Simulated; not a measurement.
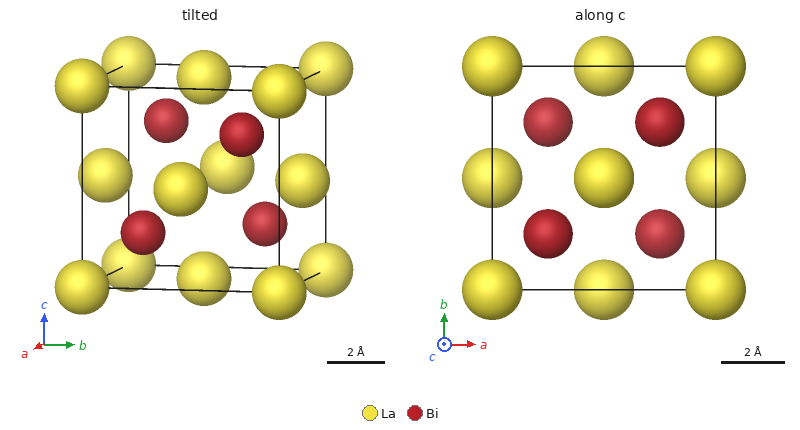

The figure gives a spheres-only picture of the atoms, viewed slightly off an axis and along the c axis. One conventional unit cell is framed, with atoms on its boundary repeated.

LaBi, zinc blende (sphalerite type), space group F-43m (No. 216), a = 7.186 Å, b = 7.186 Å, c = 7.186 Å, α = 90.00°, β = 90.00°, γ = 90.00°. Its origin is a structure type filled with these elements by a generator (whether the compound takes this form wasn't checked). The cell was then strained or its atoms displaced on purpose. It was run through an electronic-structure code as a DFT input.

This one geometry was computed with an electronic-structure code (DFT, plane waves, PAW) at three levels of theory: r2SCAN, PBE and HSE06. It was relaxed with r2SCAN and then strained.

> How does the band gap change with the level of theory?

PBE: a gap of 1.14 eV, direct; r2SCAN: a gap of 1.39 eV, direct; HSE06: a gap of 1.64 eV, direct.

> Collect the results in a table.

| level | cutoff (eV) | k-mesh of the run's cell | gap (eV) | pressure (GPa) |
| --- | --- | --- | --- | --- |
| r2SCAN | 500 | 6×6×6 | 1.39 | 3.1 |
| PBE | 420 | 6×6×6 | 1.14 | 3.2 |
| HSE06 | 420 | 4×4×4 | 1.64 | 3.0 |

Gaps are taken on the k-mesh, the band path or extra points of each run.

Wall time of the runs with 2 atoms in the input: PBE single point, 1.4 s; r2SCAN single point, 4.1 s; HSE06 single point, 39 s. They ran on 4 threads of Arm Neoverse V2. The times give a sense of scale, and aren't a controlled comparison. The hosts were shared with other jobs. The program was a development build.
